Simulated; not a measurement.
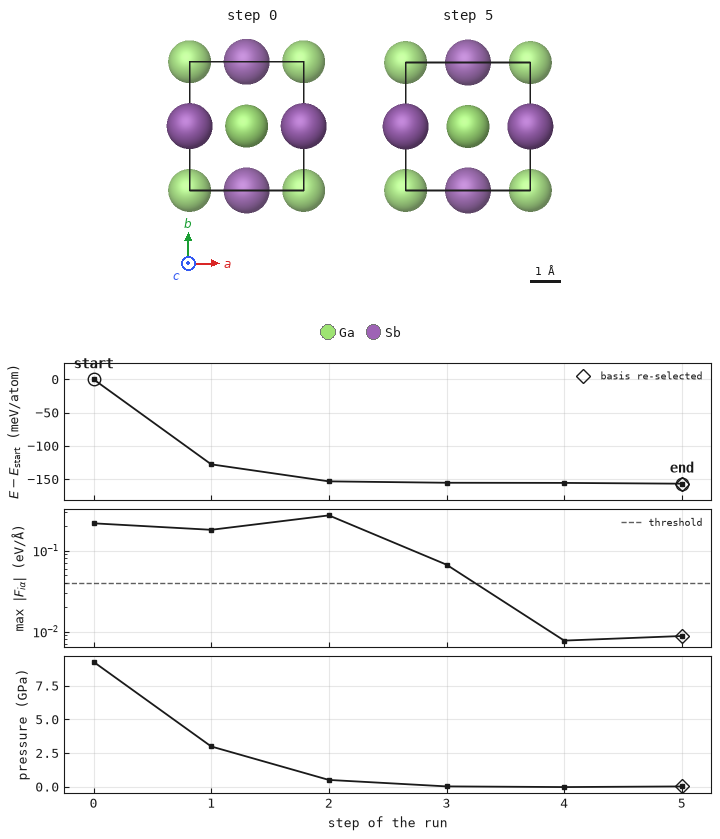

First and last geometry of a relaxation of crystalline GaSb (a generated structure, set up in Pmmm) (coarse preliminary run), with the history of the run. Style: spheres-only. Shown: the cell of the calculation, along the c axis.

Theory: DFT PBE, scalar-relativistic, plane waves, PAW. Settings: plane-wave cutoff 420 eV; k-point mesh 4 × 4 × 2; occupations gaussian; smearing width 0.1 eV; no spin polarisation; cell and atoms relaxed; force threshold 0.04 eV/Å; at most 70 steps.

**What do the curves and the structures tell?**

It converged. The energy falls by 157 meV per atom in 4 accepted moves (5 points after the start). The largest force component goes from 0.22 to 0.0088 eV/Å. The pressure goes from 9.27 to 0.03 GPa. At 1 point the geometry stayed and the basis and grid were re-selected for the new cell (energy shift of 1.2 meV per atom at most each time). The largest moves relative to the cell, 0.10 Å, are those of Ga atoms. By element the largest moves are Ga 0.10 Å, Sb 0.04 Å. The volume changes by +16.3 %, with a 3.809 → 4.167 Å (+9.4 %), b 4.299 → 4.272 Å (−0.6 %), c 9.934 → 10.624 Å (+6.9 %). Near-neighbour distances that change, for instance: Ga–Sb 2.599 → 2.787 Å, Ga–Sb 2.599 → 2.748 Å, Ga–Sb 2.582 → 2.711 Å. Bond angles that change, for instance: Sb–Ga–Sb 112.8° → 104.0°, Ga–Sb–Ga 112.8° → 104.0°, Sb–Ga–Sb 94.2° → 98.6°. The space group stays Pmmm (No. 47).

Limits of the set-up: the k-point mesh may be coarse for a cell with partly filled bands.

The PBE cell relaxation behind this (6 atoms in its input) needed 74 s of wall time on one thread of Arm Neoverse V1, with a peak memory of 0.48 GiB. The command was `dft run input.yaml --threads 1 --pin off --max-ram 2560MiB --backend cpu --events-out ev --progress --plain --runs-dir out`. The host was shared with other jobs. The program was a development build.
